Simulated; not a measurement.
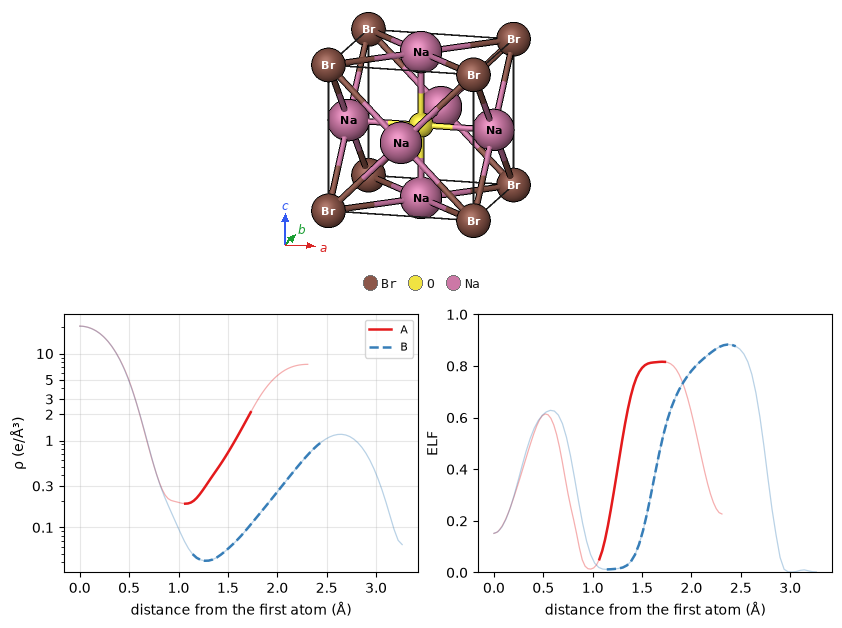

Figure 1: Na3BrO. Valence charge density (pseudo) and ELF along straight lines between neighbouring atoms. Thin, pale parts lie inside the atomic spheres. The structure is drawn too.

Space group Pm-3m; a generated structure, not necessarily the stable one; changed on purpose from its base cell (volume × 1.058 of the coarse rest volume).

Level of theory: DFT PBEsol, scalar-relativistic, plane waves, PAW.

The density is the valence pseudo-density of a PAW calculation; it isn't the true density close to the nuclei.

### Which curve belongs to which contact (Na–Br and Na–O)? The first atom named is at distance zero.

Curve A: Na–O (2.31 Å): ρ is about 0.2 e/Å³ halfway; the ELF peaks at about 0.80 in the valence shell of O, 0.6 Å from its nucleus, and is about 0.20 at the midpoint: an ionic contact with no shared pair. Curve B: Na–Br (3.26 Å): the density is about 0.08 e/Å³ at the midpoint, with its minimum of 0.04 e/Å³ about 1.3 Å from Na; the ELF is about 0.40 at the midpoint: an ionic contact with no shared pair.

The PBEsol single point behind this (5 atoms in its input) needed 6.1 s of wall time on one thread (processor not recorded). Command: `dft run input.yaml --threads 1 --pin off --max-ram 1228MiB --backend cpu --events-out ev --progress --plain --runs-dir out`. The program was a development build.
